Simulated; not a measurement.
ZnCu$_{2}$SnSe$_{4}$

Input file:

```
crystal:
  lattice:
    - [-2.845284338, 2.780236118, 5.5624276612]
    - [2.8636736939, -2.8806802514, 5.6219216016]
    - [2.8924212948, 2.9278172082, -5.6127149777]
  atoms:
    - { symbol: Cu, position: [-0.0109367048, 0.0237364617, 0.0070141271] }
    - { symbol: Cu, position: [0.7630747832, 0.2618924573, 0.5106063608] }
    - { symbol: Zn, position: [0.2627164924, 0.757165367, 0.500466732] }
    - { symbol: Sn, position: [0.4961390611, 0.5119607199, -0.0046212205] }
    - { symbol: Se, position: [0.1232346257, 0.6438291428, 1.0076921231] }
    - { symbol: Se, position: [0.3685358419, 0.3482396081, 0.4586474967] }
    - { symbol: Se, position: [0.6296070024, 0.1051278292, 0.0012590495] }
    - { symbol: Se, position: [0.9073205072, 0.9081078068, 0.5405314065] }
kpoints:
  mp_grid: { grid: [4, 4, 4] }
hamiltonian:
  xc: pbesol
scf:
  occupations: { method: fermi_dirac, width: 0.05 }
relax:
  f_tol: 0.01
  cell: {}
  max_steps: 120
output:
  write_density: true
  write_potential: true
  elf: true
  volumetric_format: npy
```

Command:

```sh
dft run input.yaml --threads 4 --pin off --max-ram 4608MiB --backend cpu --events-out ev --progress --plain --runs-dir out
```

Below, planes, directions and counts refer to the conventional cell (a = 5.66 Å, b = 5.66 Å, c = 11.32 Å, α = 90.00°, β = 90.00°, γ = 90.00°).

The fields are those of the run's last geometry, not of the input's.

Space group I-4 (the run itself found P1); started from the kesterite prototype, which need not be the ambient phase; changed on purpose from its base cell (shaken); computed without spin polarisation.

These are results of DFT, PBEsol, plane waves, PAW, not measurements.

The density is the valence pseudo-density of a PAW calculation; it isn't the true density close to the nuclei.

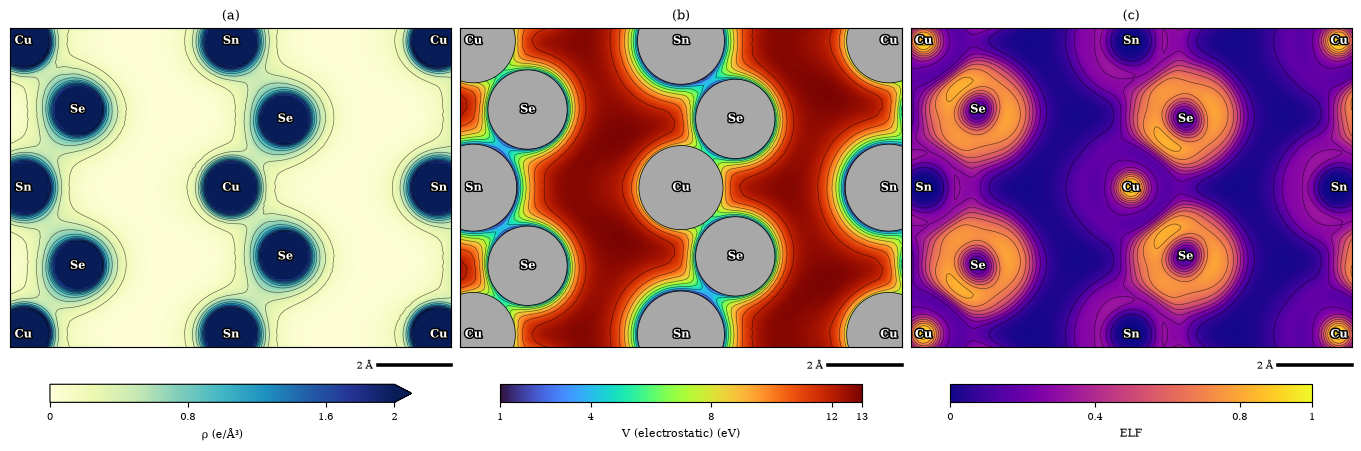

Figure 1. (a) valence charge density (pseudo); (b) electrostatic potential (local pseudopotential plus Hartree) felt by an electron; (c) electron localisation function on the (11̄0) plane of the conventional cell. Grey discs cover the atomic cores in the potential map.

Question: Read the bonding off the picture.

Answer: The plane passes through Cu, Sn and Se nuclei.
Cu–Se (2.39 Å): ρ is about 0.49 e/Å³ halfway; the ELF is about 0.50 at the midpoint.
Sn–Se (2.59 Å): ρ at the midpoint is about 0.47 e/Å³; the ELF is about 0.60 at the midpoint.
Between the atoms the lowest density in this plane is 0.01 e/Å³.
The features right at Cu lie inside the PAW spheres, where the map follows smoothed inner orbitals and isn't to be read closely.
Outside the cores the potential energy rises away from the atoms and is highest about 2.3 Å from the nearest atoms; its zero is arbitrary.

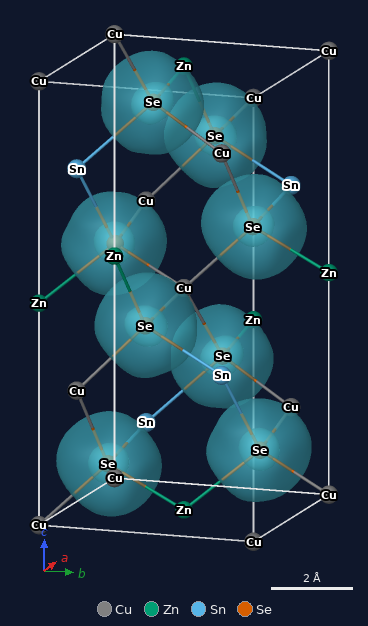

Figure 2. Isosurface of the electron localisation function at 0.6 (cyan), seen at an oblique angle. Core shells and regions of very low density are left out. Sticks mark near contacts.

Question: Describe the localisation domains.

Answer: The ELF exceeds this value in eight regions on Se in which the atom's valence shell and bonds are merged, counted in one cell of 16 atoms. Regions shared between cells count once. Profiles from the grid: Cu–Se (2.38 Å): the ELF is about 0.45 at the midpoint. Zn–Se (2.45 Å): the ELF is about 0.60 at the midpoint.

Time and hardware: the PBEsol relaxation behind this (8 atoms in its input) took 1.7 min of wall time on 4 threads of Arm Neoverse V2, with a peak memory of 0.9 GiB. The host was shared, so the time is rough. The program was a development build.
